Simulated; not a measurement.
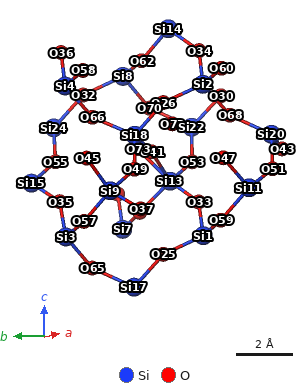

This is the input geometry for a relaxation of a defect cell of composition Si$_{24}$O$_{49}$ (cell charge −1). A ball-and-stick model of the atoms within 5.0 Å of the atom that moves most (axes of the cell of the calculation (origin shifted)), seen from a free direction.

Level of theory: DFT, PBEsol, PAW, plane waves.

Settings: plane-wave cutoff 420 eV; k-point mesh 1 × 1 × 1; mesh shifted by (0.25, 0.25, 0.25); collinear spin; atoms relaxed in a fixed cell; force threshold 0.03 eV/Å; at most 80 steps.

```xyz
73
Lattice="9.9016 0.0000 0.0000 -4.9508 8.5751 0.0000 0.0000 0.0000 10.8859" Properties=species:S:1:pos:R:3 pbc="T T T"
Si    2.3388    0.0046    1.8323
Si    2.3532    0.0260    7.2577
Si   -0.1310    4.2814    1.8161
Si   -0.1393    4.3044    7.2287
Si    2.3280    8.5593    1.8304
Si    2.2929    8.5326    7.2218
Si    4.7852    4.2976    1.7957
Si    4.8134    4.3063    7.2763
Si   -1.1773    2.0555    3.5978
Si    8.7301    2.0200    9.0795
Si   -3.6233    6.3117    3.6716
Si    6.2563    6.2882    9.0777
Si    3.7964    1.9812    3.6440
Si    3.7625    2.0338    9.1099
Si    1.3165    6.3004    3.6050
Si    1.3311    6.3296    9.0967
Si    1.3427    2.2728   10.8705
Si    1.3063    2.2306    5.4348
Si   -1.1806    6.5646    0.0106
Si   -1.1664    6.5598    5.4358
Si    6.2531    2.2602    0.0225
Si    6.2594    2.2644    5.4243
Si    3.7656    6.5679    0.0052
Si    3.7779    6.5535    5.4327
O     1.3768    1.1344    1.1893
O     1.3552    1.1265    6.6330
O    -1.0970    5.4392    1.1288
O    -1.1470    5.4470    6.6141
O     6.3463    1.1094    1.1849
O     6.3238    1.1457    6.5805
O     3.8464    5.4491    1.1794
O     3.8556    5.4287    6.6362
O     3.2838    0.6233    2.9678
O     3.2586    0.5958    8.3980
O     0.7774    4.9411    3.0102
O     0.7826    4.8889    8.3575
O     8.2221    0.6257    3.0156
O     8.2048    0.6338    8.4110
O     5.7406    4.9321    2.9862
O     5.7226    4.9064    8.4025
O     2.2629    2.0077    4.7897
O     2.7702    2.5061   10.2425
O     0.2727    6.8028    4.8198
O     0.3108    6.7849   10.2400
O     7.7284    2.5219    4.8140
O     7.7351    2.5096   10.2470
O     5.2311    6.8477    4.7937
O     5.2534    6.7967   10.2504
O     0.3089    1.7806    4.2886
O     0.3288    1.7727    9.7307
O    -2.1922    6.0467    4.2774
O    -2.2010    6.0294    9.7262
O     5.2488    1.7806    4.2575
O     5.2383    1.7618    9.7563
O     2.7812    6.0276    4.2936
O     2.7750    6.0596    9.7224
O    -1.0829    3.1269    2.4624
O    -1.0993    3.1632    7.8744
O    -3.5792    7.4488    2.4750
O    -3.5842    7.4174    7.9244
O     3.8405    3.1959    2.4913
O     3.8522    3.1327    7.9271
O     1.3447    7.4630    2.4724
O     1.4203    7.4648    7.9069
O     0.7852    3.6627    0.6635
O     0.7919    3.6596    6.0687
O    -1.6839    7.9238    0.6571
O    -1.6826    7.9626    6.1133
O     5.7707    3.6706    0.6177
O     5.7555    3.6976    6.0997
O     3.2896    7.9611    0.6429
O     3.2860    7.9614    6.0978
O     3.2774    3.0094    4.8080
```

Q: Where does the relaxation end?

A: The atom that moves furthest is O41 (1.08 Å along [3 −1 2]). Largest moves by element: O 1.08 Å, Si 0.21 Å. The lattice vectors keep their values. Near-neighbour distances that change, for instance: O41–O73 1.426 → 2.007 Å, Si18–O41 1.175 → 1.707 Å, Si18–O73 2.210 → 1.827 Å, Si13–O41 1.914 → 1.812 Å. New near contacts form, among them: Si18–O73 (2.21 → 1.83 Å). Among the angles between lasting bonds that change: Si13–O41–Si18 169.5° → 105.4°, O41–Si13–O61 115.0° → 159.9°, O53–Si13–O73 95.4° → 132.0°. Over 21 geometry steps the energy falls by 15.711 eV per cell of the calculation. The largest force component goes from 45 to 0.0091 eV/Å. Cost: 30 s on 1 × NVIDIA GB300 Max-Q with 8 threads of Arm Neoverse-V2, peak memory 1.9 GiB.

Step by step:

| step | E − E(0), meV/atom | largest force component, eV/Å |
| --- | --- | --- |
| 0 | 0.00 | 45.0107 |
| 1 | -132.37 | 11.9342 |
| 2 | -176.54 | 5.8004 |
| 3 | -196.10 | 1.9599 |
| 4 | -201.76 | 1.0315 |
| 5 | -204.89 | 0.7208 |
| 6 | -206.83 | 0.4351 |
| 7 | -208.29 | 0.2973 |
| 8 | -209.53 | 0.2050 |
| 9 | -210.32 | 0.2309 |
| 10 | -210.91 | 0.1852 |
| 11 | -211.33 | 0.0930 |
| 12 | -211.58 | 0.1647 |
| 13 | -211.68 | 0.3512 |
| 14 | -211.94 | 0.5841 |
| 15 | -212.77 | 0.8280 |
| 16 | -212.95 | 1.0333 |
| 17 | -214.92 | 0.3777 |
| 18 | -215.09 | 0.3133 |
| 19 | -215.17 | 0.2096 |
| 20 | -215.22 | 0.0326 |
| 21 | -215.22 | 0.0091 |

The end point in the same view:

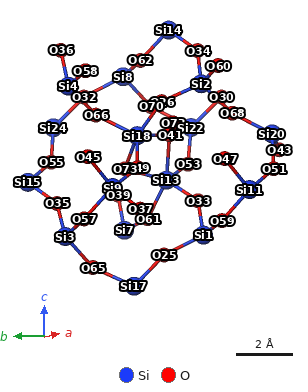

Limits of the set-up: the cell is charged, on a uniform background, and energies carry no finite-size correction.
